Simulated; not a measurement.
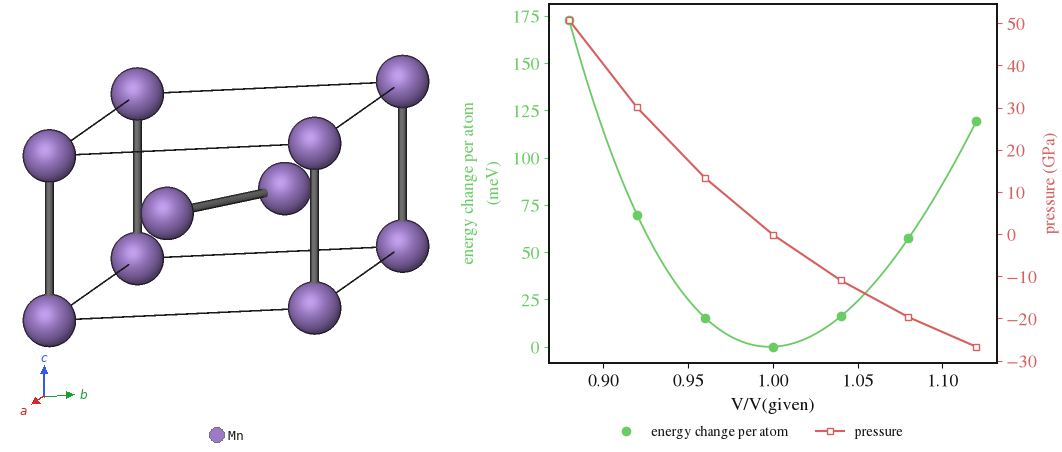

Calculation: plane-wave DFT, scalar-relativistic PAW made under PBE with cores redone for the functional, no dispersion; the given relaxed cell is scaled uniformly, energy at zero smearing counts from the unscaled cell, pressure at the given Fermi-Dirac smearing is positive in compression. Level: PBEsol, no spin polarisation.

```
       setting     value
   wave cutoff    420 eV
smearing width    0.1 eV
        k mesh  11×11×15
```

Cell as given: a = 3.857 Å, b = 3.857 Å, c = 2.421 Å, α = 90.00°, β = 90.00°, γ = 120.00°; 3 atoms.

**Figure.** Energy change per atom and pressure against V/V(given) for Mn, space group P6/mmm (No. 191). The conventional cell is drawn beside the plot.

V(given) is 10.40 Å³/atom.

A third-order Birch–Murnaghan fit gives V0 = 10.38 Å³/atom, B0 = 304 GPa and B′ = 4.3. The energy change per atom is 173 meV at V/V(given) 0.88 and 119 meV at 1.12; the lowest computed point is at V/V(given) 1.00 (0 meV), in a single well. The pressure falls from 50.70 GPa at V/V(given) 0.88 to −26.71 GPa at 1.12, and changes sign near 1.00.

Note: held non-magnetic: a magnetic state may lie lower.

Cost: 7 timed runs behind this (PBEsol equation of state; inputs of 3 atoms) took 2 to 3.6 s of wall time each (median 2.5 s), on 2 threads (processor not recorded). The program was a development build.
